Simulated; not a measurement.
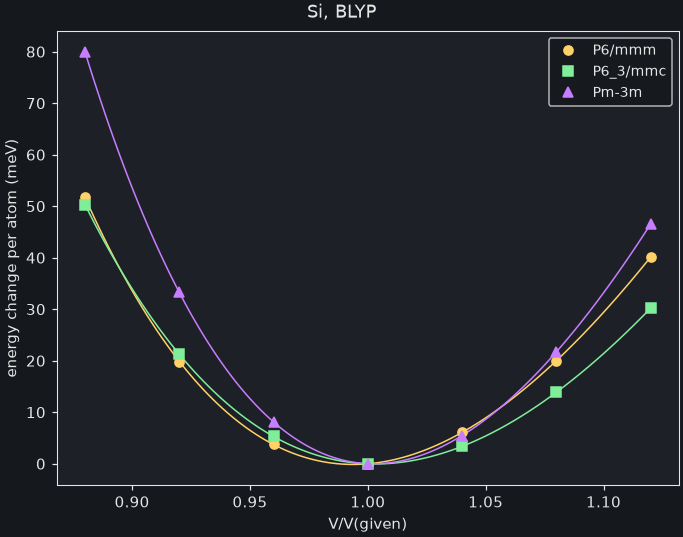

Figure. Energy change per atom against V/V(given), with one curve for each structure, for Si. Each energy curve has its own zero, so the curves don't rank the structures.

Settings that differ: P6/mmm: k mesh 9×9×14; P6_3/mmc: k mesh 14×14×4; Pm-3m: k mesh 14×14×14; V(given) differs: P6/mmm 16.65 Å³/atom, P6_3/mmc 16.46 Å³/atom, Pm-3m 17.36 Å³/atom.

The fitted equilibrium volumes, smallest first, are P6_3/mmc 16.51, P6/mmm 16.55, Pm-3m 17.41 Å³/atom. The fitted bulk moduli, smallest first, are P6_3/mmc 52.1, P6/mmm 60.8, Pm-3m 77.0 GPa.

Computed with an electronic-structure code: plane-wave DFT, scalar-relativistic PAW made under PBE with cores redone for the functional, no dispersion; the given relaxed cell is scaled uniformly, energy at zero smearing counts from the unscaled cell, pressure at the given Fermi-Dirac smearing is positive in compression. Level: BLYP, no spin polarisation.

wave cutoff 420 eV; smearing width 0.1 eV.

One of the inputs:
```
crystal:
  lattice:
    - [2.7980446832, 0.0, 0.0]
    - [-1.3990223416, 2.4231777766, 0.0]
    - [0.0, 0.0, 9.323464832]
  atoms:
    - { symbol: Si, position: [0.0, 0.0, 0.0] }
    - { symbol: Si, position: [0.0, 0.0, 0.5] }
    - { symbol: Si, position: [0.3333333333, 0.6666666667, 0.25] }
    - { symbol: Si, position: [0.6666666667, 0.3333333333, 0.75] }
hamiltonian:
  xc: blyp
  pseudopotentials:
    kind: paw
    paw:
      Si: "pseudopotentials/Si.paw"
basis:
  ecutwfc: 420
  fft_grid_basis: typed
kpoints:
  mp_grid: { grid: [14, 14, 4], shift: [0, 0, 0] }
magnetization:
  spin_polarized: false
scf:
  occupations: { method: fermi_dirac, width: 0.1 }
  lower_state_search: "off"
output:
  stress: true
```

Timing: 21 timed runs behind this (BLYP equation of state) took 0.49 to 3.4 s of wall time each (median 1.9 s), on 2 threads (processor not recorded). The program was a development build.
